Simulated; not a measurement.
**In$_{3}$GaN$_{4}$: density, localisation and related maps**

```yaml
crystal:
  lattice:
    - [3.44610, 0.00000, 0.00000]
    - [-1.72305, 2.98441, 0.00000]
    - [0.00000, 0.00000, 33.93956]
  atoms:
    - { symbol: Ga, position: [0.00000, 0.00000, 0.00090] }
    - { symbol: Ga, position: [0.66667, 0.33333, 0.33423] }
    - { symbol: Ga, position: [0.33333, 0.66667, 0.66756] }
    - { symbol: In, position: [0.00000, 0.00000, 0.25324] }
    - { symbol: In, position: [0.66667, 0.33333, 0.58657] }
    - { symbol: In, position: [0.33333, 0.66667, 0.91991] }
    - { symbol: In, position: [0.33333, 0.66667, 0.16673] }
    - { symbol: In, position: [0.00000, 0.00000, 0.50006] }
    - { symbol: In, position: [0.66667, 0.33333, 0.83339] }
    - { symbol: In, position: [0.66667, 0.33333, 0.08029] }
    - { symbol: In, position: [0.33333, 0.66667, 0.41363] }
    - { symbol: In, position: [0.00000, 0.00000, 0.74696] }
    - { symbol: N, position: [0.00000, 0.00000, 0.31743] }
    - { symbol: N, position: [0.66667, 0.33333, 0.65076] }
    - { symbol: N, position: [0.33333, 0.66667, 0.98409] }
    - { symbol: N, position: [0.33333, 0.66667, 0.23014] }
    - { symbol: N, position: [0.00000, 0.00000, 0.56347] }
    - { symbol: N, position: [0.66667, 0.33333, 0.89681] }
    - { symbol: N, position: [0.66667, 0.33333, 0.14368] }
    - { symbol: N, position: [0.33333, 0.66667, 0.47702] }
    - { symbol: N, position: [0.00000, 0.00000, 0.81035] }
    - { symbol: N, position: [0.00000, 0.00000, 0.05760] }
    - { symbol: N, position: [0.66667, 0.33333, 0.39093] }
    - { symbol: N, position: [0.33333, 0.66667, 0.72426] }
```

Space group R3m; started from the ordered alloy on zincblende lattice prototype, which need not be the ambient phase.

Method: DFT, r2SCAN, plane waves, PAW.

In a PAW calculation such maps are meaningful between the atoms, not at the nuclei.

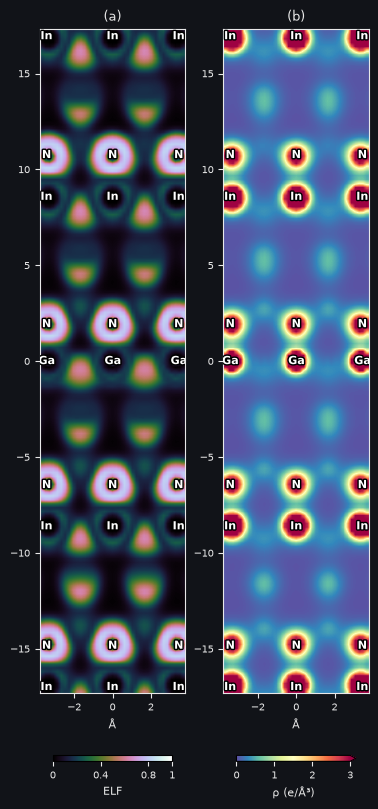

Figure 1. (a) ELF; (b) valence electron density on the (100) plane of the conventional cell.

### What do the fields say about this system?

- Atoms in the plane: Ga, In and N.
- Ga–N (1.92 Å): ρ at the midpoint is about 0.81 e/Å³; the ELF peaks at about 0.85 in the valence shell of N, 0.6 Å from its nucleus, and is about 0.50 at the midpoint.
- In–N (2.15 Å): the density is about 0.58 e/Å³ at the midpoint; the ELF peaks at about 0.85 in the valence shell of N, 0.6 Å from its nucleus, and is about 0.25 at the midpoint: no localised pair shows between them.
- In–N (2.18 Å): ρ at the midpoint is about 0.56 e/Å³; the ELF peaks at about 0.85 in the valence shell of N, 0.7 Å from its nucleus, and is about 0.25 at the midpoint (no localised pair shows between them).
- Between the atoms the lowest density in this plane is 0.03 e/Å³.

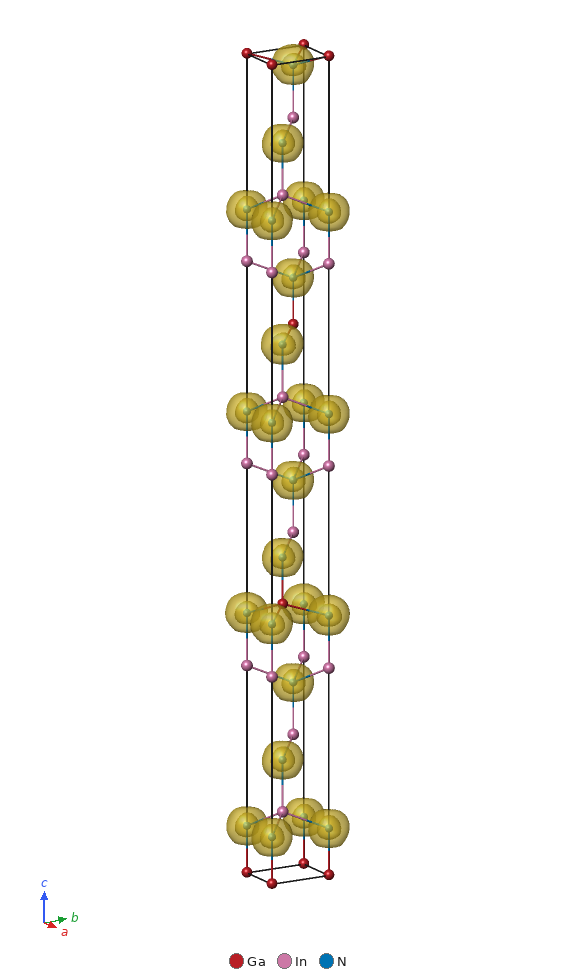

Figure 2. Isosurface of the electron localisation function at 0.75 (yellow), seen slightly off an axis. Core shells and regions of very low density are left out. Sticks mark near contacts.

### Identify the bonds, lone pairs and shells in this picture.

At this value the surface marks out twelve regions wrapped around N (the valence shell of each), counted in one cell of 24 atoms. Any copies at cell faces, edges or corners count once.


 In–N (2.13 Å): the ELF peaks at about 0.85 in the valence shell of N, 0.7 Å from its nucleus, and is about 0.25 at the midpoint (no localised pair shows between them).

Run time: the r2SCAN single point behind this (8 atoms in its input) took 32 s of wall time on 4 threads of Arm Neoverse V2, with a peak memory of 0.78 GiB. The command was `dft run input.yaml --threads 4 --pin off --max-ram 6451MiB --backend cpu --events-out ev --progress --plain --runs-dir out`. The host was shared, and the program was a development build.
